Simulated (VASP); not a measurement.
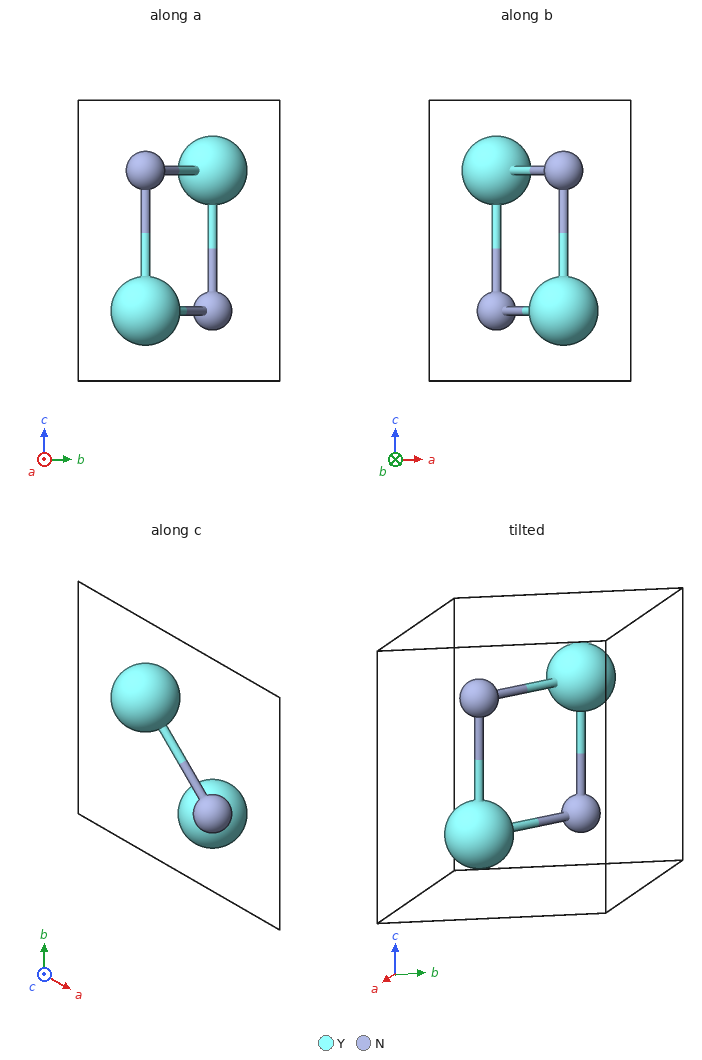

A ball-and-stick rendering, viewed along the a axis, along the b axis, along the c axis and slightly off an axis. The wireframe shows the conventional unit cell.

Lattice parameters: a = 4.019 Å, b = 4.019 Å, c = 4.855 Å, α = 90.00°, β = 90.00°, γ = 120.00°. Put a along x and b in the xy plane.

Question: Reconstruct the structure as a POSCAR file.

Answer:
```
Y N
1.0
     4.019    0.000    0.000
    -2.009    3.480    0.000
     0.000    0.000    4.855
Y N
2 2
Direct
  0.3333 0.6667 0.7500
  0.6667 0.3333 0.2500
  0.3333 0.6667 0.2500
  0.6667 0.3333 0.7500
```

It goes back to a structure type filled with these elements by a generator (whether the compound takes this form wasn't checked). The cell was then strained or its atoms displaced on purpose. It was run through VASP as a DFT input.

Time and hardware: the PBE single point behind this (4 atoms in its input) took 2 min of wall time on one MPI rank of Intel Xeon Platinum 8488C. The command was `mpirun -np 1 vasp_std`. The host was shared, so the time is rough.
